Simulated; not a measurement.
The calculation's input:

```
crystal:
  lattice:
    - [6.6293392, 0.0, 0.0]
    - [0.0, 6.6293392, 0.0]
    - [0.0, 0.0, 6.6293392]
  atoms:
    - { symbol: Cd, position: [0.0, 0.5, 0.5] }
    - { symbol: Cd, position: [0.5, 0.0, 0.5] }
    - { symbol: Cd, position: [0.5, 0.5, 0.0] }
    - { symbol: Hg, position: [0.0, 0.0, 0.0] }
    - { symbol: Te, position: [0.749052, 0.749052, 0.250948] }
    - { symbol: Te, position: [0.749052, 0.250948, 0.749052] }
    - { symbol: Te, position: [0.250948, 0.749052, 0.749052] }
    - { symbol: Te, position: [0.250948, 0.250948, 0.250948] }
basis:
  ecutwfc: 500
kpoints:
  mp_grid: { grid: [6, 6, 6] }
  band_path:
    path:
      - [[0.0, 0.0, 0.0], [0.0, 0.5, 0.0], [0.5, 0.5, 0.0], [0.0, 0.0, 0.0], [0.5, 0.5, 0.5], [0.0, 0.5, 0.0]]
      - [[0.5, 0.5, 0.5], [0.5, 0.5, 0.0]]
    npoints: 14
hamiltonian:
  xc: r2scan
scf:
  occupations: { method: gaussian, width: 0.01 }
  n_extra_bands: 20
output:
  forces: true
  stress: true
  eigenvalues: true
  populations: true
  dos: { projected: true, de: 0.02, nscf_kmesh: { grid: [8, 8, 8] } }
  bader: true
  write_density: true
  write_potential: true
  elf: true
  volumetric_format: npy
```

Command:

```sh
dft run input.yaml --threads 4 --pin off --max-ram 8192MiB --backend cpu --events-out ev --progress --plain --runs-dir out
```

Below, planes, directions and counts refer to the conventional cell (a = 6.63 Å, b = 6.63 Å, c = 6.63 Å, α = 90.00°, β = 90.00°, γ = 90.00°).

Space group P-43m; a structure generated by program, which may or may not match a known phase.

These are results of DFT r2SCAN, scalar-relativistic, plane waves, PAW, not measurements.

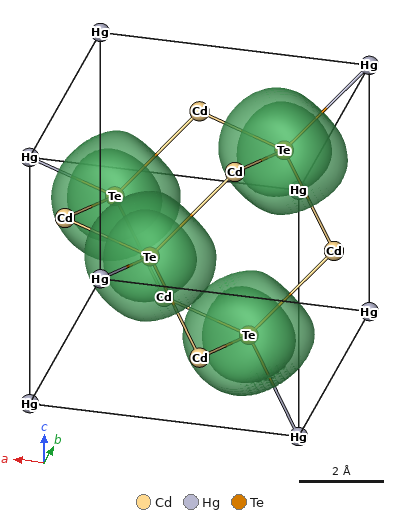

Cd3HgTe4. Isosurface of the ELF at 0.6 (green), seen at an oblique angle. Only the valence region is drawn (cores and ρ < 0.01 e/Å³ removed). Sticks mark near contacts.

Question: What do the ELF domains correspond to?

Answer: At this value the surface marks out four regions wrapped around Te (the valence shell of each), counted in one cell of 8 atoms. Regions shared between cells count once. Along the contacts the grid gives the following. Cd–Te (2.87 Å): the ELF is about 0.50 at the midpoint and 0.15 at its lowest between the atoms. Hg–Te (2.88 Å): the ELF is about 0.45 at the midpoint and 0.20 at its lowest between the atoms.

The r2SCAN single point behind this (8 atoms in its input) took 50 s of wall time on 4 threads of AMD EPYC 9R45 (Zen 5), with a peak memory of 2.6 GiB. The host was shared, so the time is rough. The program was a development build.
